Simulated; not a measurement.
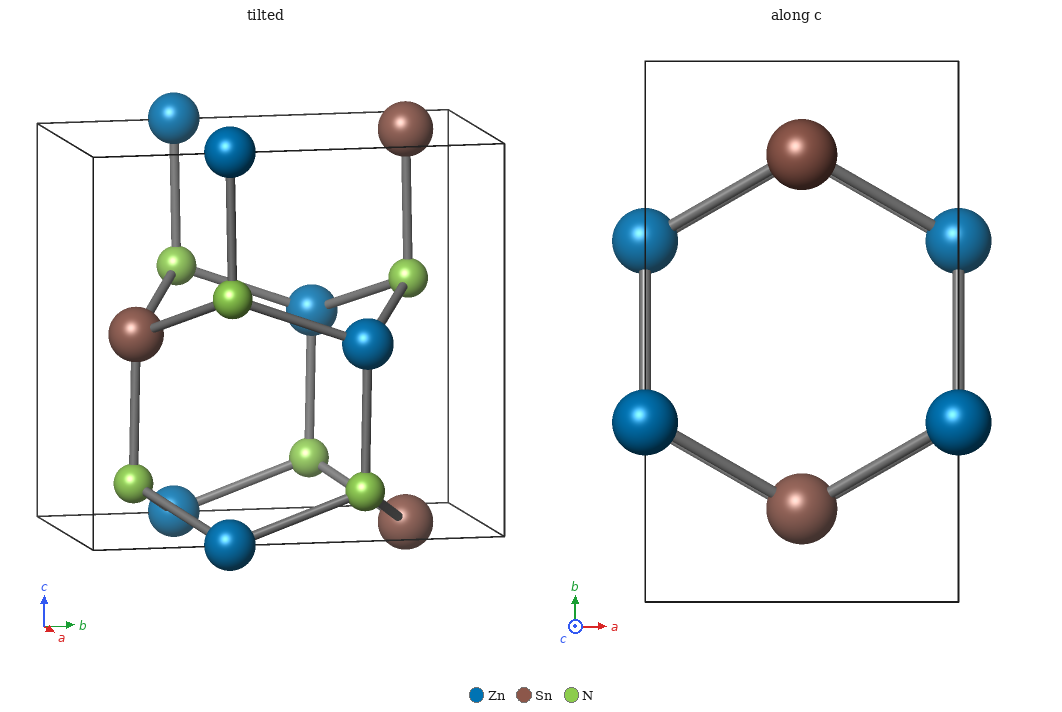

Structure drawing (ball-and-stick), viewed slightly off an axis and along the c axis. The edges of the conventional unit cell are marked.

ZnSnN₂, space group Pmc2_1 (No. 26), a = 3.375 Å, b = 5.821 Å, c = 5.472 Å, α = 90.00°, β = 90.00°, γ = 90.00°. It goes back to a structure type filled with these elements by a generator (whether the compound takes this form wasn't checked). Earlier steps of the study may have refined or changed the cell and positions. An electronic-structure calculation with the program was run on it.

This one geometry was computed with an electronic-structure code (DFT, plane waves, PAW) at five levels of theory: r2SCAN, PBE, PBE0, HSE06 and PBE with spin-orbit coupling. It was relaxed beforehand with r2SCAN.

### Which level gives the highest pressure at this volume, and what does that say about its equilibrium volume?

Highest: PBE (4.8 GPa) and PBE with spin-orbit coupling (4.8 GPa), which points to the largest equilibrium volume. Lowest, with the smallest volume: PBE0 (-0.7 GPa) and HSE06 (-0.6 GPa). Levels within 0.5 GPa of each other can't be told apart.

### How does the band gap change with the level of theory?

PBE with spin-orbit coupling: a gap of 0.17 eV, direct; PBE: a gap of 0.17 eV, direct; r2SCAN: a gap of 0.47 eV, direct; HSE06: a gap of 1.30 eV, direct; PBE0: a gap of 1.94 eV, direct.

### Collect the results in a table.

| level | cutoff (eV) | k-mesh of the run's cell | gap (eV) | pressure (GPa) |
| --- | --- | --- | --- | --- |
| r2SCAN | 500 | 8×4×6 | 0.47 | 0.0 |
| PBE | 420 | 8×4×6 | 0.17 | 4.8 |
| PBE0 | 420 | 4×4×4 | 1.94 | -0.7 |
| HSE06 | 420 | 4×4×4 | 1.30 | -0.6 |
| PBE with spin-orbit coupling | 420 | 8×4×6 | 0.17 | 4.8 |

Gaps are taken on the k-mesh or band path of each run.

Time and hardware: 5 timed runs behind this (inputs of 8 atoms) needed 5.7 to 54 s of wall time each (median 28 s), on 2 threads of AMD EPYC 7R13 (Zen 3), plus one NVIDIA H100 GPU for 3 of the runs. Among them: PBE band structure, 20 s on 2 threads; r2SCAN single point, 28 s on 2 threads; HSE06 single point, 50 s on one NVIDIA H100 GPU, with 2 threads; PBE0 single point, 54 s on one NVIDIA H100 GPU, with 2 threads. The times give a sense of scale, and aren't a controlled comparison. The hosts were shared, so the times are rough. The program was a development build.
